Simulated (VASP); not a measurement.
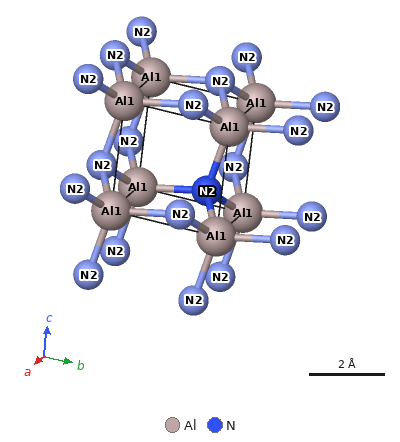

Fig. 1: The structure (ball-and-stick view of the reduced cell, seen slightly off an axis; neighbours outside the cell are drawn fainter; atoms are numbered from 1 in the order of the input).

## Mending a single-point calculation on AlN

System: AlN (2 atoms in the cell).
Method of run 1: DFT, plane waves, PAW, settings varied from a r2SCAN run (VASP 6.6.1).

The structure was built on a prototype by a generator. Some settings of this run were made unusual or wrong on purpose. The geometry comes from this level: r2SCAN (a point of a series of strains). 

INCAR, run 1:
```
ENCUT = 520.000000
EDIFF = 1.00e-07
ALGO = Normal
METAGGA = R2SCAN
PREC = Accurate
IBRION = -1
ISIF = 2
NBANDS = 11
NSW = 0
LASPH = .TRUE.
LCHARG = .FALSE.
LWAVE = .FALSE.
LREAL = .FALSE.
NELM = 66
ISMEAR = -1
SIGMA = 3.0
```

KPOINTS, run 1:
```
KPOINTS created by Atomic Simulation Environment
0
Gamma
10 10 10
0 0 0
```

POSCAR, run 1:
```
Al N
 1.0000000000000000
     0.0000000000000000    2.1848764208000002    2.1848764208000002
     2.1706747241000000    0.0000000000000000    2.1848764208000002
     2.1706747241000000    2.1848764208000002    0.0000000000000000
 Al  N
   1   1
Cartesian
  0.0000000000000000  0.0000000000000000  0.0000000000000000
  1.0853373620500000  1.0924382104000001  1.0924382104000001
```

Launched with:
```bash
mpirun -np 1 vasp_std
```

Hardware: 1 CPU thread, shared host.

OSZICAR and lines of OUTCAR (run 1):
```
N       E                     dE             d eps       ncg     rms          rms(c)
DAV:   1     0.101364074058E+01    0.10136E+01   -0.40011E+03  2276   0.623E+02
DAV:   2    -0.269672703741E+02   -0.27981E+02   -0.26595E+02  2683   0.142E+02
DAV:   3    -0.279137685912E+02   -0.94650E+00   -0.94017E+00  2762   0.248E+01
DAV:   4    -0.279200609463E+02   -0.62924E-02   -0.62749E-02  2562   0.207E+00
DAV:   5    -0.279201874018E+02   -0.12646E-03   -0.12601E-03  2745   0.234E-01    0.710E+00
DAV:   6    -0.242959916486E+02    0.36242E+01   -0.40640E+00  2571   0.108E+01    0.312E+00
DAV:   7    -0.243465737502E+02   -0.50582E-01   -0.27181E-01  2664   0.364E+00    0.192E+00
DAV:   8    -0.243593007852E+02   -0.12727E-01   -0.28763E-02  2373   0.127E+00    0.447E-01
DAV:   9    -0.243577044659E+02    0.15963E-02   -0.64223E-03  2697   0.477E-01    0.952E-02
DAV:  10    -0.243577997211E+02   -0.95255E-04   -0.26762E-04  2514   0.128E-01    0.320E-02
DAV:  11    -0.243577981815E+02    0.15397E-05   -0.53685E-06  2745   0.149E-02    0.162E-02
DAV:  12    -0.243577994994E+02   -0.13180E-05   -0.52328E-06  2469   0.163E-02    0.730E-03
DAV:  13    -0.243577992976E+02    0.20182E-06   -0.34874E-07  1843   0.276E-03    0.149E-03
DAV:  14    -0.243577993102E+02   -0.12606E-07   -0.15983E-07  1386   0.580E-04
   1 F= -.24357799E+02 E0= -.17476676E+02  d E =-.137622E+02
[... from OUTCAR:]
   NELECT =       8.0000    total number of electrons
 E-fermi :   8.7109
  free  energy   TOTEN  =       -24.3577993102 eV
  energy  without entropy=      -10.5955528975  energy(sigma->0) =      -17.47667610
```

> What should be changed in this input?

Some settings of this run were drawn to be unusual or wrong (NELM = 66; ISMEAR = -1; SIGMA = 3.0). It converged; results that depend on the unusual settings are not reference values.

A run of the same system that converges differs from this input as follows (lines with − go, lines with + come):
```diff
+SIGMA = 0.010000
+ISMEAR = 0
+NELM = 120
-NELM = 66
-ISMEAR = -1
-SIGMA = 3.0
```

OSZICAR and lines of OUTCAR (run 2):
```
N       E                     dE             d eps       ncg     rms          rms(c)
DAV:   1     0.574825002714E+01    0.57483E+01   -0.40011E+03  2276   0.623E+02
DAV:   2    -0.225947772507E+02   -0.28343E+02   -0.27160E+02  2683   0.144E+02
DAV:   3    -0.235146796999E+02   -0.91990E+00   -0.91876E+00  2762   0.248E+01
DAV:   4    -0.235199403735E+02   -0.52607E-02   -0.52603E-02  2562   0.202E+00
DAV:   5    -0.235200109312E+02   -0.70558E-04   -0.70557E-04  2745   0.226E-01    0.891E+00
DAV:   6    -0.190461330420E+02    0.44739E+01   -0.87128E+00  2624   0.148E+01    0.363E+00
DAV:   7    -0.191583524335E+02   -0.11222E+00   -0.43819E-01  2586   0.455E+00    0.240E+00
DAV:   8    -0.191807253627E+02   -0.22373E-01   -0.46504E-02  2358   0.187E+00    0.686E-01
DAV:   9    -0.191788766256E+02    0.18487E-02   -0.73934E-03  2709   0.528E-01    0.169E-01
DAV:  10    -0.191790463077E+02   -0.16968E-03   -0.52730E-04  2511   0.160E-01    0.277E-02
DAV:  11    -0.191790397222E+02    0.65855E-05   -0.39145E-05  2751   0.384E-02    0.122E-02
DAV:  12    -0.191790384993E+02    0.12229E-05   -0.23707E-06  2481   0.129E-02    0.306E-03
DAV:  13    -0.191790390909E+02   -0.59165E-06   -0.27057E-07  2604   0.349E-03    0.150E-03
DAV:  14    -0.191790390771E+02    0.13829E-07   -0.54866E-09  1431   0.789E-04
   1 F= -.19179039E+02 E0= -.19179039E+02  d E =-.859735E-40
       N       E                     dE             ncg
DAV:   1     0.913906910165E+03   -0.17398E+04      132
DAV:   2     0.782709708051E+03   -0.13120E+03      193
DAV:   3     0.779571075222E+03   -0.31386E+01      168
DAV:   4     0.779549882368E+03   -0.21193E-01      153
DAV:   5     0.779549538675E+03   -0.34369E-03      168
DAV:   6     0.779549532025E+03   -0.66495E-05      159
DAV:   7     0.779549531890E+03   -0.13542E-06      168
DAV:   8     0.779549531887E+03   -0.28027E-08      137
[... from OUTCAR:]
   NELECT =       8.0000    total number of electrons
 E-fermi :   5.8506
  free  energy   TOTEN  =       -19.1790390771 eV
  energy  without entropy=      -19.1790390771  energy(sigma->0) =      -19.17903908
```

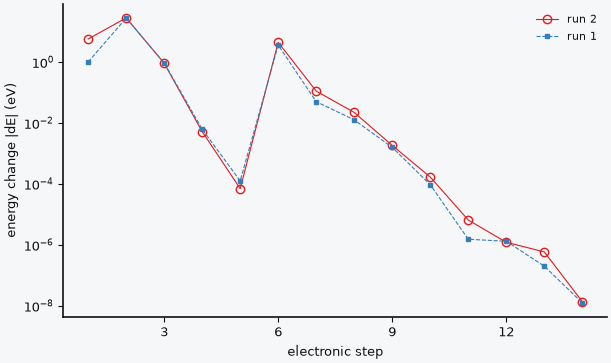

Fig. 2: Convergence of the two runs: energy change |dE| against the electronic step. Run 2 takes 14 steps in all, and run 1 takes 14.

The two runs side by side:

```tsv
quantity	run 1	run 2
outcome	converged	converged
free energy per atom (eV)	−12.1789	−9.5895
energy per atom, smearing taken to zero (eV)	−8.7383	−9.5895
gap on the mesh (eV)	4.39	3.90
pressure (GPa)	45.68	1.00
largest force (eV/Å)	0.000	0.000
SCF iterations	14	14
irreducible k-points	102	102
```

The energy of run 2 (smearing taken to zero) is 851.2 meV per atom lower, which comes mainly from the change of smearing; a solver setting shouldn't move a converged energy. The gap on the mesh goes from 4.39 to 3.90 eV. The pressure goes from 45.68 to 1.00 GPa. The number of SCF iterations is the same.

Cost: of two timed runs behind this (inputs of 2 atoms), the shorter took 51 s of wall time and the longer 56 s, on one MPI rank of Intel Xeon Platinum 8488C. Of these: r2SCAN single point, 51 s. The machines were shared with other jobs.
